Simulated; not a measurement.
System: CaO.

How it was computed, with an electronic-structure code: relaxed lattice of one prototype by several density functionals, zero stress, symmetry kept, spin-unpolarised plane waves.

| setting | value |
| --- | --- |
| prototype | rocksalt |
| atoms in cell | 2 |
| periodic directions | 3 |

Predict the volume per atom by functional. The cases: r2SCAN; LDA; HSE06; PBE; PBEsol.

The least value, 13.044 Å³, is that of LDA, and the largest, 14.088 Å³, that of PBE.

```json
{"functional": "r2SCAN", "volume per atom (Å³)": "13.782", "lattice constant a (Å)": "4.795"}
{"functional": "LDA", "volume per atom (Å³)": "13.044", "lattice constant a (Å)": "4.708"}
{"functional": "HSE06", "volume per atom (Å³)": "13.812", "lattice constant a (Å)": "4.799"}
{"functional": "PBE", "volume per atom (Å³)": "14.088", "lattice constant a (Å)": "4.830"}
{"functional": "PBEsol", "volume per atom (Å³)": "13.542", "lattice constant a (Å)": "4.767"}
```

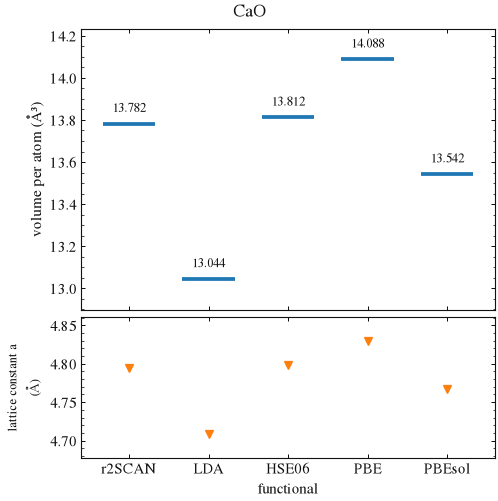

Wall time of the runs with 2 atoms in the input: LDA relaxation, 1.2 s; PBEsol relaxation, 1.3 s; PBE relaxation, 1.4 s; r2SCAN relaxation, 1.8 s; HSE06 relaxation, 8.4 s. They ran on 4 threads of Arm Neoverse V2. This isn't a like-for-like benchmark. The hosts were shared, so the times are rough. The program was a development build.
